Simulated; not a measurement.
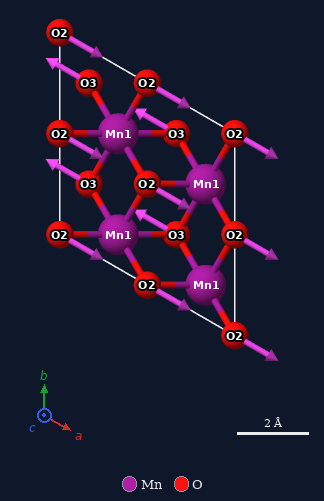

Phonons of a free-standing layer of MnO2 (a generated structure), at the zone centre. The optical levels lie at 404 (×2), 494 (×2), 565, 610 cm⁻¹. One mode is drawn. Displacements are drawn as pink arrows; their common scale and sign are arbitrary. The picture is a ball-and-stick view of the 2 × 2 repeat of the cell, outlined in the plane, without the vacuum, seen along the c axis.

Method: DFT PBE, scalar-relativistic, plane waves, PAW. Settings: plane-wave cutoff 420 eV; k-point mesh 12 × 12 × 1; occupations gaussian; smearing width 0.02 eV; collinear spin.

Frequencies are those without the non-analytic (LO–TO) term.

**Which of these frequencies is the drawn mode's?**

The level at 494 cm⁻¹. This is the E_g mode (doubly degenerate; one member of the set is drawn), optical level 2 of 4, counted from below, Raman-active by symmetry. The Mn atoms stay at rest; all motion is along a of the drawn cell; atoms of one kind move against one another, with no net shift of their sublattice; it stretches short Mn–O bonds (1.92 Å).

The PBE phonon run behind this took 3.8 min of wall time on one thread of AMD EPYC 9R45 (Zen 5), with a peak memory of 1.7 GiB. Launch command: `dft run input.yaml --threads 1 --pin off --max-ram 2560MiB --backend cpu --events-out ev --progress --plain --runs-dir out`. The host was shared, and the program was a development build.
